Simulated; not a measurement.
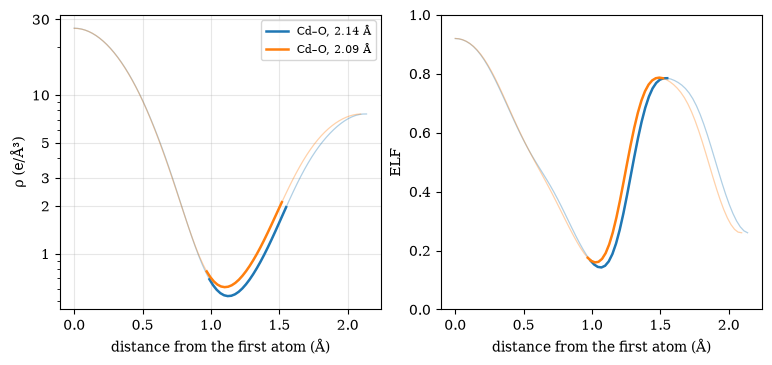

The picture shows: CdO$_{2}$. Valence electron density and electron localisation function along straight lines between neighbouring atoms. Thin, pale parts lie inside the atomic spheres.

Space group Pnnm; a cell that goes back to a database of computed crystals (as listed there, or changed since), not necessarily the ambient phase; started from the MgF2-58 prototype, which need not be the ambient phase.

Theory: DFT, r2SCAN+rVV10, plane waves, PAW.

Core electrons are frozen (PAW), and the valence fields are smoothed inside the atomic spheres.

What can be read from the curves?

Cd–O (2.14 Å): the density is about 0.56 e/Å³ at the midpoint; the ELF peaks at about 0.80 in the valence shell of O, 0.6 Å from its nucleus, and drops to about 0.15 between the two atoms: no localised pair shows between them.
Cd–O (2.09 Å): the density is about 0.64 e/Å³ at the midpoint; the ELF peaks at about 0.80 in the valence shell of O, 0.6 Å from its nucleus, and drops to about 0.15 between the two atoms; no localised pair shows between them.

The r2SCAN+rVV10 relaxation behind this (6 atoms in its input) needed 51 s of wall time on 2 threads of AMD EPYC 7R13 (Zen 3), with a peak memory of 0.89 GiB. Command: `dft run input.yaml --threads 2 --pin off --max-ram 29491MiB --backend cpu --events-out ev --progress --plain --runs-dir out`. The host was shared, so the time is rough. The program was a development build.
